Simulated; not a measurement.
The calculation's input:

```
crystal:
  lattice:
    - [4.386, 0.0, 0.0]
    - [-2.193, 3.798387421, 0.0]
    - [0.0, 0.0, 32.7176666667]
  atoms:
    - { symbol: Te, position: [0.0, 0.0, 0.2292339511] }
    - { symbol: Bi, position: [0.3333333333, 0.6666666667, 0.2823856632] }
    - { symbol: Te, position: [0.6666666667, 0.3333333333, 0.3446456043] }
    - { symbol: Bi, position: [0.0, 0.0, 0.4069055454] }
    - { symbol: Te, position: [0.3333333333, 0.6666666667, 0.4600572575] }
    - { symbol: Te, position: [0.6666666667, 0.3333333333, 0.5399427425] }
    - { symbol: Bi, position: [0.0, 0.0, 0.5930944546] }
    - { symbol: Te, position: [0.3333333333, 0.6666666667, 0.6553543957] }
    - { symbol: Bi, position: [0.6666666667, 0.3333333333, 0.7176143368] }
    - { symbol: Te, position: [0.0, 0.0, 0.7707660489] }
scf:
  occupations: { method: gaussian, width: 0.02 }
output:
  write_density: true
  write_potential: true
  elf: true
  volumetric_format: npy
kpoints:
  mp_grid: { grid: [12, 12, 1] }
efield:
  axis: 3
  dipole_correction: true
hamiltonian:
  xc: pbe
  pseudopotentials: { kind: paw_fr }
magnetization:
  noncollinear: true
  spin_orbit: true
```

Command:

```sh
dft run input.yaml --threads 4 --pin off --max-ram 11776MiB --backend cpu --events-out ev --progress --plain --runs-dir out
```

The calculation used DFT PBE, spin-orbit coupling, plane waves, PAW.

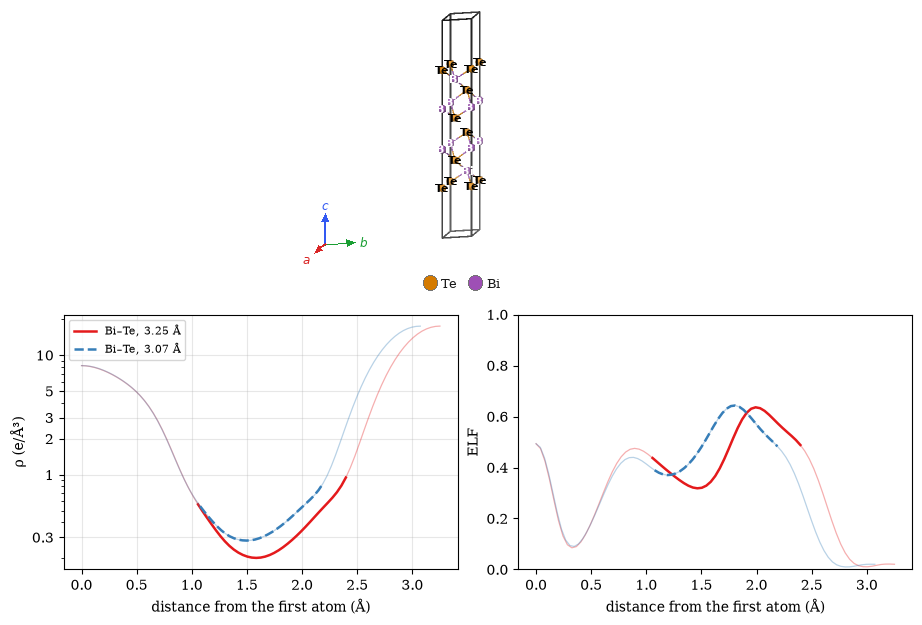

Bi₂Te₃ (slab). Valence electron density and ELF along straight lines between neighbouring atoms. Thin, pale parts lie inside the atomic spheres. The structure is drawn too.

Core electrons are frozen (PAW), and the valence fields are smoothed inside the atomic spheres.

Compare the contacts.

Bi–Te (3.25 Å): ρ is about 0.2 e/Å³ halfway; the ELF peaks at about 0.65 in the valence shell of Te, 1.3 Å from its nucleus, and drops to about 0.30 between the two atoms.
Bi–Te (3.07 Å): ρ at the midpoint is about 0.28 e/Å³; the ELF peaks at about 0.65 in the valence shell of Te, 1.3 Å from its nucleus, and drops to about 0.35 between the two atoms.

Time and hardware: the PBE single point with spin-orbit coupling behind this (10 atoms in its input) took 5 min of wall time on 4 threads of Intel Xeon Platinum 8259CL (Skylake/Cascade Lake), with a peak memory of 8.1 GiB. The host was shared, and the program was a development build.
